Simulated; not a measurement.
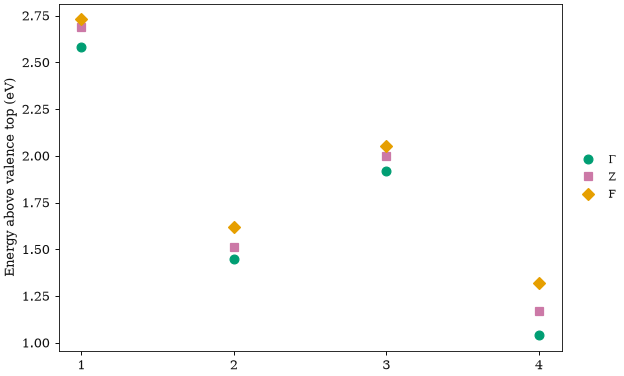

Lowest conduction level at each named k point, counted from the valence-band top at Γ, by several methods on one cell of InGa₃P₄ (ordered alloy on zincblende lattice), space group R3m, 8 atoms in the primitive cell, relaxed with r2SCAN; a = 3.933 Å, c = 38.688 Å (hexagonal axes). All runs are without spin-orbit coupling and carry no moments. In reduced coordinates of the cell that was run, Z is (0.5, 0.5, 0.5) and F is (0.5, 0.5, 0).

Which column is which method? They are PBE, r2SCAN, HSE06 and PBE0.

Answer. 1 is PBE0; 2 is r2SCAN; 3 is HSE06; 4 is PBE.

```
method  program  Γ (eV)  Z (eV)  F (eV)
   PBE  unnamed    1.04    1.17    1.32
r2SCAN  unnamed    1.45    1.51    1.62
 HSE06  unnamed    1.92    2.00    2.05
  PBE0  unnamed    2.58    2.69    2.73
```

Does HSE06 shift these levels rigidly from PBE?

Answer. The shifts are +0.88 eV at Γ, +0.83 eV at Z and +0.73 eV at F, and at points that aren't plotted +0.69 eV (L), +0.75 eV (B) and +0.75 eV (Q): over the named points that both runs hold, a spread of 0.19 eV on a mean of 0.77 eV, so one shift describes them only roughly.

Settings. PBE: built-in PAW set, 8×8×8 k mesh, 420 eV cutoff, Fermi-Dirac smearing of 0.02 eV. r2SCAN: built-in PAW set, 8×8×8 k mesh, 500 eV cutoff, fixed occupations. HSE06: built-in PAW set, 4×4×4 k mesh, 420 eV cutoff, fixed occupations. PBE0: built-in PAW set, 4×4×4 k mesh, 420 eV cutoff, fixed occupations.

Spin-orbit coupling is left out, which matters for In. The cell was built by a generator and needn't be a form met in nature. r2SCAN, HSE06 and PBE0: the PAW data sets were made with another functional. LDA, GGA and most meta-GGA functionals understate gaps. HSE06 and PBE0: the k mesh is coarse, so the values aren't converged, least of all with exact exchange. In reduced coordinates of the cell that was run, L is (0.5, 0, 0), B is (0.828, 0.5, 0.172) and Q is (0.664, 0.336, 0).

Wall times with 8 atoms in the input: PBE band structure, 18 s; r2SCAN single point, 34 s; PBE0 single point, 4.1 min; HSE06 single point, 4.3 min. They ran on 4 threads of Intel Xeon Platinum 8259CL (Skylake/Cascade Lake). Launch command: `dft run input.yaml --threads 4 --pin off --max-ram 6451MiB --backend cpu --events-out ev --progress --plain --runs-dir out`. The times give a sense of scale, and aren't a controlled comparison. The hosts were shared, and the program was a development build.
